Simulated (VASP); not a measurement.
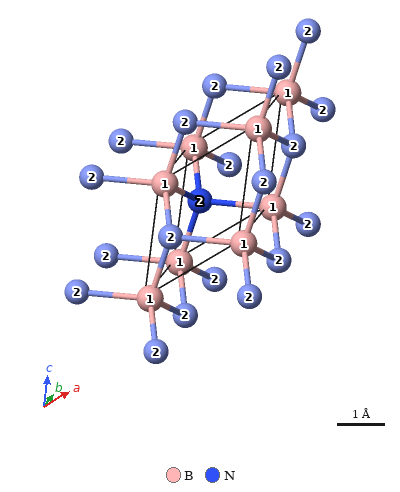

Figure 1. The structure as given in the input (ball-and-stick view of the reduced cell, seen slightly off an axis; neighbours outside the cell are drawn fainter; atoms are numbered from 1 in the order of the input).

BN: single-point calculation (part 1 of 2)

BN (P1, 2 atoms in the cell), computed with DFT, PBE, plane waves, PAW (VASP 6.6.1).

The structure was built on a prototype by a generator. It belongs to a series of runs on one base structure; here: strained and displaced.

OSZICAR
```
N       E                     dE             d eps       ncg     rms          rms(c)
DAV:   1     0.929092465384E+01    0.92909E+01   -0.46731E+03 11531   0.697E+02
DAV:   2    -0.178476606544E+02   -0.27139E+02   -0.26384E+02 13098   0.163E+02
DAV:   3    -0.183304106796E+02   -0.48275E+00   -0.48210E+00 13010   0.185E+01
DAV:   4    -0.183309565810E+02   -0.54590E-03   -0.54589E-03 11778   0.697E-01
DAV:   5    -0.183309570906E+02   -0.50956E-06   -0.50956E-06 12828   0.207E-02    0.686E+00
DAV:   6    -0.174059611555E+02    0.92500E+00   -0.30737E+00 11679   0.102E+01    0.332E+00
DAV:   7    -0.173304404131E+02    0.75521E-01   -0.11297E-01 12494   0.278E+00    0.196E+00
DAV:   8    -0.173155099070E+02    0.14931E-01   -0.37062E-02 12258   0.142E+00    0.200E-01
DAV:   9    -0.173156833331E+02   -0.17343E-03   -0.10539E-03 11712   0.276E-01    0.870E-02
DAV:  10    -0.173157694808E+02   -0.86148E-04   -0.13367E-04 12073   0.987E-02    0.161E-02
DAV:  11    -0.173157747247E+02   -0.52439E-05   -0.90144E-06 12776   0.251E-02    0.107E-02
DAV:  12    -0.173157748789E+02   -0.15421E-06   -0.14647E-06 12180   0.850E-03    0.104E-03
DAV:  13    -0.173157748980E+02   -0.19069E-07   -0.41080E-08  6396   0.193E-03
   1 F= -.17315775E+02 E0= -.17315775E+02  d E =-.282128E-14
```

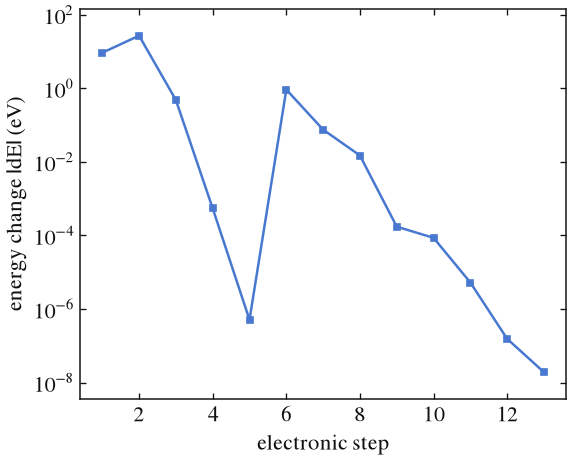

Figure 2. Convergence of the self-consistent field: energy change |dE| against the electronic step. It takes 13 electronic steps. The density is held fixed in the first few steps, and dE rises again when its update begins.

Parts of OUTCAR
```
k-points           NKPTS =    504   k-points in BZ     NKDIM =    504   number of bands    NBANDS=     11

   NELECT =       8.0000    total number of electrons

   dimension x,y,z NGX =    20 NGY =   20 NGZ =   20
   dimension x,y,z NGXF=    40 NGYF=   40 NGZF=   40

  energy-cutoff  :      520.00
  volume of cell :       11.74
      direct lattice vectors                 reciprocal lattice vectors
    -0.001000000  1.813700000  1.840100000    -0.280459481  0.275439393  0.271808659
     1.782400000  0.009600000  1.829400000     0.280256599 -0.278883238  0.275034392
     1.780000000  1.800600000  0.012000000     0.281005718  0.279414002 -0.275252524

 k-points in reciprocal lattice and weights: KPOINTS created by Atomic Simulation Env
   0.00000000  0.00000000  0.00000000       0.001
   0.10000000 -0.00000000 -0.00000000       0.002
   0.20000000 -0.00000000 -0.00000000       0.002
   0.30000000 -0.00000000 -0.00000000       0.002
   0.40000000 -0.00000000 -0.00000000       0.002
   0.50000000  0.00000000 -0.00000000       0.001
   0.00000000  0.10000000  0.00000000       0.002
   0.10000000  0.10000000  0.00000000       0.002
   0.20000000  0.10000000  0.00000000       0.002
   0.30000000  0.10000000 -0.00000000       0.002
   0.40000000  0.10000000  0.00000000       0.002
   0.50000000  0.10000000 -0.00000000       0.002
  -0.40000000  0.10000000  0.00000000       0.002
  -0.30000000  0.10000000  0.00000000       0.002
  -0.20000000  0.10000000 -0.00000000       0.002
  -0.10000000  0.10000000  0.00000000       0.002
   0.00000000  0.20000000  0.00000000       0.002
   0.10000000  0.20000000  0.00000000       0.002
   0.20000000  0.20000000  0.00000000       0.002
   0.30000000  0.20000000 -0.00000000       0.002
   0.40000000  0.20000000  0.00000000       0.002
   0.50000000  0.20000000 -0.00000000       0.002
  -0.40000000  0.20000000  0.00000000       0.002
  -0.30000000  0.20000000  0.00000000       0.002
  -0.20000000  0.20000000  0.00000000       0.002
  -0.10000000  0.20000000  0.00000000       0.002
   0.00000000  0.30000000  0.00000000       0.002
   0.10000000  0.30000000  0.00000000       0.002
   0.20000000  0.30000000  0.00000000       0.002
   0.30000000  0.30000000 -0.00000000       0.002
   0.40000000  0.30000000  0.00000000       0.002
   0.50000000  0.30000000 -0.00000000       0.002
  -0.40000000  0.30000000  0.00000000       0.002
  -0.30000000  0.30000000  0.00000000       0.002
  -0.20000000  0.30000000  0.00000000       0.002
  -0.10000000  0.30000000  0.00000000       0.002
   0.00000000  0.40000000  0.00000000       0.002
   0.10000000  0.40000000  0.00000000       0.002
   0.20000000  0.40000000  0.00000000       0.002
   0.30000000  0.40000000  0.00000000       0.002
   0.40000000  0.40000000  0.00000000       0.002
   0.50000000  0.40000000  0.00000000       0.002
  -0.40000000  0.40000000  0.00000000       0.002
  -0.30000000  0.40000000  0.00000000       0.002
  -0.20000000  0.40000000  0.00000000       0.002
  -0.10000000  0.40000000 -0.00000000       0.002
   0.00000000  0.50000000  0.00000000       0.001
   0.10000000  0.50000000  0.00000000       0.002
   0.20000000  0.50000000  0.00000000       0.002
   0.30000000  0.50000000  0.00000000       0.002
   0.40000000  0.50000000  0.00000000       0.002
   0.50000000  0.50000000  0.00000000       0.001
  -0.00000000  0.00000000  0.10000000       0.002
   0.10000000 -0.00000000  0.10000000       0.002
   0.20000000 -0.00000000  0.10000000       0.002
   0.30000000 -0.00000000  0.10000000       0.002
   0.40000000 -0.00000000  0.10000000       0.002
   0.50000000  0.00000000  0.10000000       0.002
  -0.40000000  0.00000000  0.10000000       0.002
  -0.30000000  0.00000000  0.10000000       0.002
  -0.20000000  0.00000000  0.10000000       0.002
  -0.10000000  0.00000000  0.10000000       0.002
   0.00000000  0.10000000  0.10000000       0.002
   0.10000000  0.10000000  0.10000000       0.002
   0.20000000  0.10000000  0.10000000       0.002
   0.30000000  0.10000000  0.10000000       0.002
   0.40000000  0.10000000  0.10000000       0.002
   0.50000000  0.10000000  0.10000000       0.002
  -0.40000000  0.10000000  0.10000000       0.002
  -0.30000000  0.10000000  0.10000000       0.002
  -0.20000000  0.10000000  0.10000000       0.002
  -0.10000000  0.10000000  0.10000000       0.002
   0.00000000  0.20000000  0.10000000       0.002
   0.10000000  0.20000000  0.10000000       0.002
   0.20000000  0.20000000  0.10000000       0.002
   0.30000000  0.20000000  0.10000000       0.002
   0.40000000  0.20000000  0.10000000       0.002
   0.50000000  0.20000000  0.10000000       0.002
  -0.40000000  0.20000000  0.10000000       0.002
  -0.30000000  0.20000000  0.10000000       0.002
  -0.20000000  0.20000000  0.10000000       0.002
  -0.10000000  0.20000000  0.10000000       0.002
   0.00000000  0.30000000  0.10000000       0.002
   0.10000000  0.30000000  0.10000000       0.002
   0.20000000  0.30000000  0.10000000       0.002
   0.30000000  0.30000000  0.10000000       0.002
   0.40000000  0.30000000  0.10000000       0.002
   0.50000000  0.30000000  0.10000000       0.002
  -0.40000000  0.30000000  0.10000000       0.002
  -0.30000000  0.30000000  0.10000000       0.002
  -0.20000000  0.30000000  0.10000000       0.002
  -0.10000000  0.30000000  0.10000000       0.002
   0.00000000  0.40000000  0.10000000       0.002
   0.10000000  0.40000000  0.10000000       0.002
   0.20000000  0.40000000  0.10000000       0.002
   0.30000000  0.40000000  0.10000000       0.002
   0.40000000  0.40000000  0.10000000       0.002
   0.50000000  0.40000000  0.10000000       0.002
  -0.40000000  0.40000000  0.10000000       0.002
  -0.30000000  0.40000000  0.10000000       0.002
  -0.20000000  0.40000000  0.10000000       0.002
  -0.10000000  0.40000000  0.10000000       0.002
   0.00000000  0.50000000  0.10000000       0.002
   0.10000000  0.50000000  0.10000000       0.002
   0.20000000  0.50000000  0.10000000       0.002
   0.30000000  0.50000000  0.10000000       0.002
   0.40000000  0.50000000  0.10000000       0.002
   0.50000000  0.50000000  0.10000000       0.002
  -0.40000000  0.50000000  0.10000000       0.002
  -0.30000000  0.50000000  0.10000000       0.002
  -0.20000000  0.50000000  0.10000000       0.002
  -0.10000000  0.50000000  0.10000000       0.002
  -0.00000000 -0.40000000  0.10000000       0.002
   0.10000000 -0.40000000  0.10000000       0.002
   0.20000000 -0.40000000  0.10000000       0.002
   0.30000000 -0.40000000  0.10000000       0.002
   0.40000000 -0.40000000  0.10000000       0.002
   0.50000000 -0.40000000  0.10000000       0.002
  -0.40000000 -0.40000000  0.10000000       0.002
  -0.30000000 -0.40000000  0.10000000       0.002
  -0.20000000 -0.40000000  0.10000000       0.002
  -0.10000000 -0.40000000  0.10000000       0.002
  -0.00000000 -0.30000000  0.10000000       0.002
   0.10000000 -0.30000000  0.10000000       0.002
   0.20000000 -0.30000000  0.10000000       0.002
   0.30000000 -0.30000000  0.10000000       0.002
   0.40000000 -0.30000000  0.10000000       0.002
   0.50000000 -0.30000000  0.10000000       0.002
  -0.40000000 -0.30000000  0.10000000       0.002
  -0.30000000 -0.30000000  0.10000000       0.002
  -0.20000000 -0.30000000  0.10000000       0.002
  -0.10000000 -0.30000000  0.10000000       0.002
  -0.00000000 -0.20000000  0.10000000       0.002
   0.10000000 -0.20000000  0.10000000       0.002
   0.20000000 -0.20000000  0.10000000       0.002
   0.30000000 -0.20000000  0.10000000       0.002
   0.40000000 -0.20000000  0.10000000       0.002
   0.50000000 -0.20000000  0.10000000       0.002
  -0.40000000 -0.20000000  0.10000000       0.002
  -0.30000000 -0.20000000  0.10000000       0.002
  -0.20000000 -0.20000000  0.10000000       0.002
  -0.10000000 -0.20000000  0.10000000       0.002
   0.00000000 -0.10000000  0.10000000       0.002
   0.10000000 -0.10000000  0.10000000       0.002
   0.20000000 -0.10000000  0.10000000       0.002
   0.30000000 -0.10000000  0.10000000       0.002
   0.40000000 -0.10000000  0.10000000       0.002
   0.50000000 -0.10000000  0.10000000       0.002
  -0.40000000 -0.10000000  0.10000000       0.002
  -0.30000000 -0.10000000  0.10000000       0.002
  -0.20000000 -0.10000000  0.10000000       0.002
  -0.10000000 -0.10000000  0.10000000       0.002
  -0.00000000  0.00000000  0.20000000       0.002
   0.10000000  0.00000000  0.20000000       0.002
   0.20000000 -0.00000000  0.20000000       0.002
   0.30000000 -0.00000000  0.20000000       0.002
   0.40000000 -0.00000000  0.20000000       0.002
   0.50000000  0.00000000  0.20000000       0.002
  -0.40000000  0.00000000  0.20000000       0.002
  -0.30000000  0.00000000  0.20000000       0.002
  -0.20000000  0.00000000  0.20000000       0.002
  -0.10000000  0.00000000  0.20000000       0.002
  -0.00000000  0.10000000  0.20000000       0.002
   0.10000000  0.10000000  0.20000000       0.002
   0.20000000  0.10000000  0.20000000       0.002
   0.30000000  0.10000000  0.20000000       0.002
   0.40000000  0.10000000  0.20000000       0.002
   0.50000000  0.10000000  0.20000000       0.002
  -0.40000000  0.10000000  0.20000000       0.002
  -0.30000000  0.10000000  0.20000000       0.002
  -0.20000000  0.10000000  0.20000000       0.002
  -0.10000000  0.10000000  0.20000000       0.002
   0.00000000  0.20000000  0.20000000       0.002
   0.10000000  0.20000000  0.20000000       0.002
   0.20000000  0.20000000  0.20000000       0.002
   0.30000000  0.20000000  0.20000000       0.002
   0.40000000  0.20000000  0.20000000       0.002
   0.50000000  0.20000000  0.20000000       0.002
  -0.40000000  0.20000000  0.20000000       0.002
  -0.30000000  0.20000000  0.20000000       0.002
  -0.20000000  0.20000000  0.20000000       0.002
  -0.10000000  0.20000000  0.20000000       0.002
   0.00000000  0.30000000  0.20000000       0.002
   0.10000000  0.30000000  0.20000000       0.002
   0.20000000  0.30000000  0.20000000       0.002
   0.30000000  0.30000000  0.20000000       0.002
   0.40000000  0.30000000  0.20000000       0.002
   0.50000000  0.30000000  0.20000000       0.002
  -0.40000000  0.30000000  0.20000000       0.002
  -0.30000000  0.30000000  0.20000000       0.002
  -0.20000000  0.30000000  0.20000000       0.002
  -0.10000000  0.30000000  0.20000000       0.002
   0.00000000  0.40000000  0.20000000       0.002
   0.10000000  0.40000000  0.20000000       0.002
   0.20000000  0.40000000  0.20000000       0.002
   0.30000000  0.40000000  0.20000000       0.002
   0.40000000  0.40000000  0.20000000       0.002
   0.50000000  0.40000000  0.20000000       0.002
  -0.40000000  0.40000000  0.20000000       0.002
  -0.30000000  0.40000000  0.20000000       0.002
  -0.20000000  0.40000000  0.20000000       0.002
  -0.10000000  0.40000000  0.20000000       0.002
   0.00000000  0.50000000  0.20000000       0.002
   0.10000000  0.50000000  0.20000000       0.002
   0.20000000  0.50000000  0.20000000       0.002
   0.30000000  0.50000000  0.20000000       0.002
   0.40000000  0.50000000  0.20000000       0.002
   0.50000000  0.50000000  0.20000000       0.002
  -0.40000000  0.50000000  0.20000000       0.002
  -0.30000000  0.50000000  0.20000000       0.002
  -0.20000000  0.50000000  0.20000000       0.002
  -0.10000000  0.50000000  0.20000000       0.002
   0.00000000 -0.40000000  0.20000000       0.002
   0.10000000 -0.40000000  0.20000000       0.002
   0.20000000 -0.40000000  0.20000000       0.002
   0.30000000 -0.40000000  0.20000000       0.002
   0.40000000 -0.40000000  0.20000000       0.002
   0.50000000 -0.40000000  0.20000000       0.002
  -0.40000000 -0.40000000  0.20000000       0.002
  -0.30000000 -0.40000000  0.20000000       0.002
  -0.20000000 -0.40000000  0.20000000       0.002
  -0.10000000 -0.40000000  0.20000000       0.002
   0.00000000 -0.30000000  0.20000000       0.002
   0.10000000 -0.30000000  0.20000000       0.002
   0.20000000 -0.30000000  0.20000000       0.002
   0.30000000 -0.30000000  0.20000000       0.002
   0.40000000 -0.30000000  0.20000000       0.002
   0.50000000 -0.30000000  0.20000000       0.002
  -0.40000000 -0.30000000  0.20000000       0.002
  -0.30000000 -0.30000000  0.20000000       0.002
  -0.20000000 -0.30000000  0.20000000       0.002
  -0.10000000 -0.30000000  0.20000000       0.002
   0.00000000 -0.20000000  0.20000000       0.002
   0.10000000 -0.20000000  0.20000000       0.002
   0.20000000 -0.20000000  0.20000000       0.002
   0.30000000 -0.20000000  0.20000000       0.002
   0.40000000 -0.20000000  0.20000000       0.002
   0.50000000 -0.20000000  0.20000000       0.002
  -0.40000000 -0.20000000  0.20000000       0.002
  -0.30000000 -0.20000000  0.20000000       0.002
  -0.20000000 -0.20000000  0.20000000       0.002
  -0.10000000 -0.20000000  0.20000000       0.002
  -0.00000000 -0.10000000  0.20000000       0.002
   0.10000000 -0.10000000  0.20000000       0.002
   0.20000000 -0.10000000  0.20000000       0.002
   0.30000000 -0.10000000  0.20000000       0.002
   0.40000000 -0.10000000  0.20000000       0.002
   0.50000000 -0.10000000  0.20000000       0.002
  -0.40000000 -0.10000000  0.20000000       0.002
  -0.30000000 -0.10000000  0.20000000       0.002
  -0.20000000 -0.10000000  0.20000000       0.002
  -0.10000000 -0.10000000  0.20000000       0.002
  -0.00000000  0.00000000  0.30000000       0.002
   0.10000000  0.00000000  0.30000000       0.002
   0.20000000  0.00000000  0.30000000       0.002
   0.30000000 -0.00000000  0.30000000       0.002
   0.40000000 -0.00000000  0.30000000       0.002
   0.50000000  0.00000000  0.30000000       0.002
  -0.40000000  0.00000000  0.30000000       0.002
  -0.30000000  0.00000000  0.30000000       0.002
  -0.20000000  0.00000000  0.30000000       0.002
  -0.10000000  0.00000000  0.30000000       0.002
  -0.00000000  0.10000000  0.30000000       0.002
   0.10000000  0.10000000  0.30000000       0.002
   0.20000000  0.10000000  0.30000000       0.002
   0.30000000  0.10000000  0.30000000       0.002
   0.40000000  0.10000000  0.30000000       0.002
   0.50000000  0.10000000  0.30000000       0.002
  -0.40000000  0.10000000  0.30000000       0.002
  -0.30000000  0.10000000  0.30000000       0.002
  -0.20000000  0.10000000  0.30000000       0.002
  -0.10000000  0.10000000  0.30000000       0.002
  -0.00000000  0.20000000  0.30000000       0.002
   0.10000000  0.20000000  0.30000000       0.002
   0.20000000  0.20000000  0.30000000       0.002
   0.30000000  0.20000000  0.30000000       0.002
   0.40000000  0.20000000  0.30000000       0.002
   0.50000000  0.20000000  0.30000000       0.002
  -0.40000000  0.20000000  0.30000000       0.002
  -0.30000000  0.20000000  0.30000000       0.002
  -0.20000000  0.20000000  0.30000000       0.002
  -0.10000000  0.20000000  0.30000000       0.002
  -0.00000000  0.30000000  0.30000000       0.002
   0.10000000  0.30000000  0.30000000       0.002
   0.20000000  0.30000000  0.30000000       0.002
   0.30000000  0.30000000  0.30000000       0.002
   0.40000000  0.30000000  0.30000000       0.002
   0.50000000  0.30000000  0.30000000       0.002
  -0.40000000  0.30000000  0.30000000       0.002
  -0.30000000  0.30000000  0.30000000       0.002
  -0.20000000  0.30000000  0.30000000       0.002
  -0.10000000  0.30000000  0.30000000       0.002
   0.00000000  0.40000000  0.30000000       0.002
   0.10000000  0.40000000  0.30000000       0.002
   0.20000000  0.40000000  0.30000000       0.002
   0.30000000  0.40000000  0.30000000       0.002
   0.40000000  0.40000000  0.30000000       0.002
   0.50000000  0.40000000  0.30000000       0.002
  -0.40000000  0.40000000  0.30000000       0.002
  -0.30000000  0.40000000  0.30000000       0.002
  -0.20000000  0.40000000  0.30000000       0.002
  -0.10000000  0.40000000  0.30000000       0.002
   0.00000000  0.50000000  0.30000000       0.002
   0.10000000  0.50000000  0.30000000       0.002
   0.20000000  0.50000000  0.30000000       0.002
   0.30000000  0.50000000  0.30000000       0.002
   0.40000000  0.50000000  0.30000000       0.002
   0.50000000  0.50000000  0.30000000       0.002
```

Timing: the PBE single point behind this (2 atoms in its input) took 80 s of wall time on one MPI rank of Intel Xeon Platinum 8488C. Command: `mpirun -np 1 vasp_std`. The host was shared with other jobs, which can slow a run.
